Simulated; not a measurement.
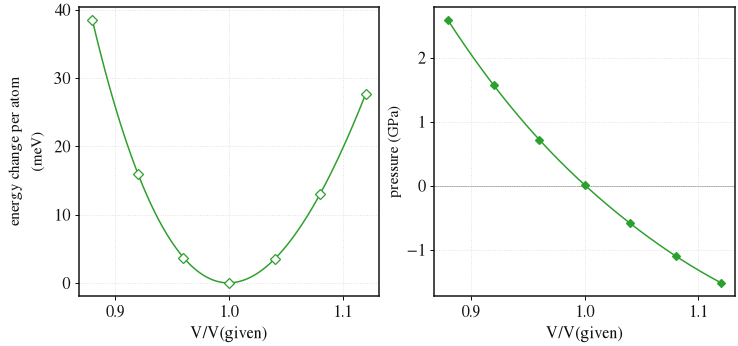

The figure shows the energy change per atom and pressure against V/V(given) for Ca, space group P6_3/mmc (No. 194).

Structure:
```xyz
4
Lattice="3.9603 0.0000 0.0000 -1.9802 3.4297 0.0000 0.0000 0.0000 12.9791" Properties=species:S:1:pos:R:3 pbc="T T T"
Ca    0.0000    0.0000    0.0000
Ca    0.0000    0.0000    6.4895
Ca    0.0000    2.2865    3.2448
Ca    1.9802    1.1432    9.7343
```

Calculation: plane-wave DFT, scalar-relativistic PAW made under PBE with cores redone for the functional, no dispersion; the given relaxed cell is scaled uniformly, energy at zero smearing counts from the unscaled cell, pressure at the given Fermi-Dirac smearing is positive in compression. Level: revPBE, no spin polarisation.

wave cutoff 420 eV; smearing width 0.1 eV; k mesh 10×10×3.

V(given) is 44.07 Å³/atom.

> How stiff is the solid, and where is its volume at rest?

A third-order Birch–Murnaghan fit gives V0 = 44.05 Å³/atom, B0 = 16.3 GPa and B′ = 3.3.

> Read off the course of the pressure.

It falls from 2.58 GPa at V/V(given) 0.88 to −1.52 GPa at 1.12, and changes sign near 1.00.

The computed values:

| V/V(given) | energy change per atom (meV) | pressure (GPa) |
| --- | --- | --- |
| 0.88 | 38.41 | 2.58 |
| 0.92 | 15.97 | 1.57 |
| 0.96 | 3.71 | 0.72 |
| 1.00 | 0.00 | 0.01 |
| 1.04 | 3.48 | −0.59 |
| 1.08 | 13.00 | −1.10 |
| 1.12 | 27.60 | −1.52 |

Cost: 7 timed runs behind this (revPBE equation of state; inputs of 4 atoms) needed 3.1 to 4.5 s of wall time each (median 4.2 s), on 2 threads of Arm Neoverse V1. The hosts were shared, and the program was a development build.
